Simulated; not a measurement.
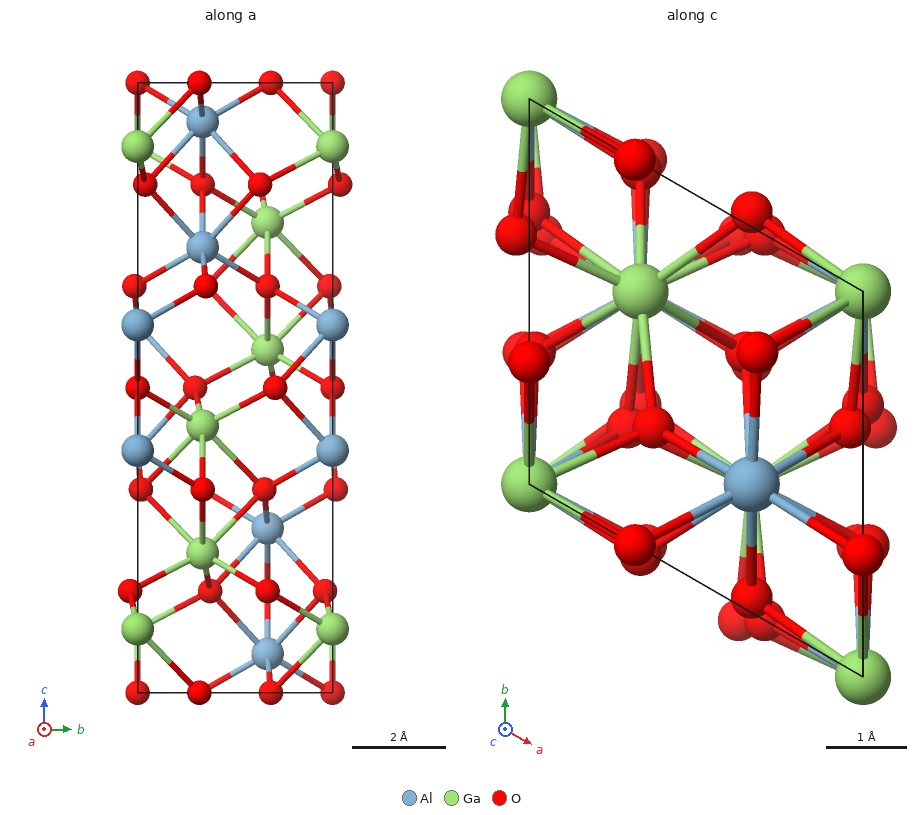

Ball-and-stick representation of a periodic structure, projected along the a axis and along the c axis. One conventional unit cell is framed, with atoms on its boundary repeated.

AlGaO3, space group R32 (No. 155), a = 4.88 Å, b = 4.88 Å, c = 13.21 Å, α = 90.00°, β = 90.00°, γ = 120.00°.

Run with difference of finished runs, DFT, HSE06, plane waves, PAW and these settings: a kinetic-energy cutoff of 420 eV.

> Is it conducting or gapped at this level?

An insulator at this level, with a gap of 6.03 eV.

The initial geometry was a structure type filled with these elements by a generator (whether the compound takes this form wasn't checked). Earlier steps of the study may have refined or changed the cell and positions. The program was used for an electronic-structure calculation on it.
